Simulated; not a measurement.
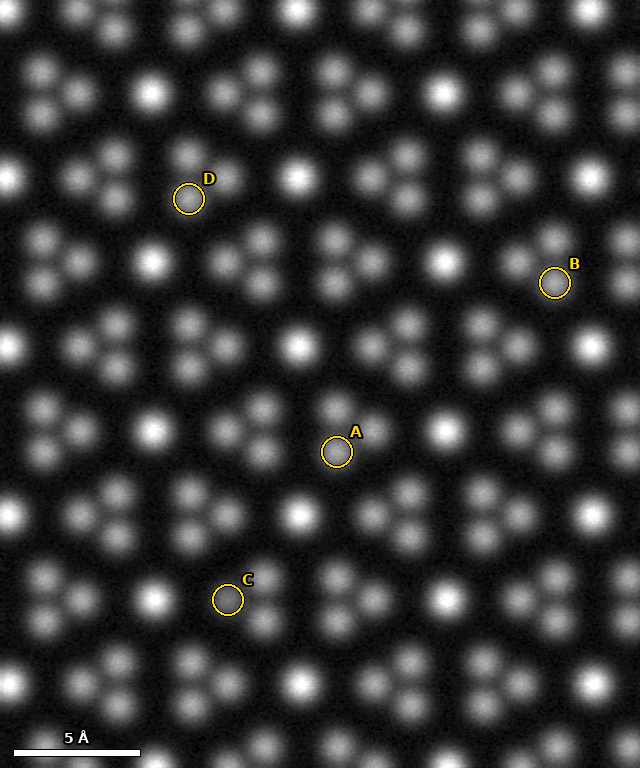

Dark-field STEM-like image of Ba (Pm-3n, No. 223) along [111]. Simulated incoherent Z contrast: every atom adds Z^1.7 spread by a probe of 0.97 Å full width; channelling and multiple scattering are left out. The probe carries 15 % of its weight in a tail 2.5 times as wide. The display is stretched by a gamma of 0.65; percentages refer to the linear signal. Shot noise and a slight drift were added.

The sample is 2 repeats (28.6 Å) thick. One point defect was put into the perfect crystal, without relaxing the atoms around it. Brightness is counted from the darkest point of the image. Host structure: the input geometry of an electronic-structure calculation (not necessarily at equilibrium); the starting structure was generated, so it need not be a known form of this composition.

Which ringed column holds the defect, and does it scatter more or less than its equals?

C; it scatters less. The column holds 2 atoms (Ba) through the sample, and one Ba atom is replaced by Ca, so its peak drops to about 60 % of that of its equals.

The calculation behind this (8 atoms in its input) needed 3.9 s on 4 threads of Intel Xeon 6975P-C (Granite Rapids), with a peak memory of 1.2 GiB. The host was shared, so the time is rough. The program was a development build.
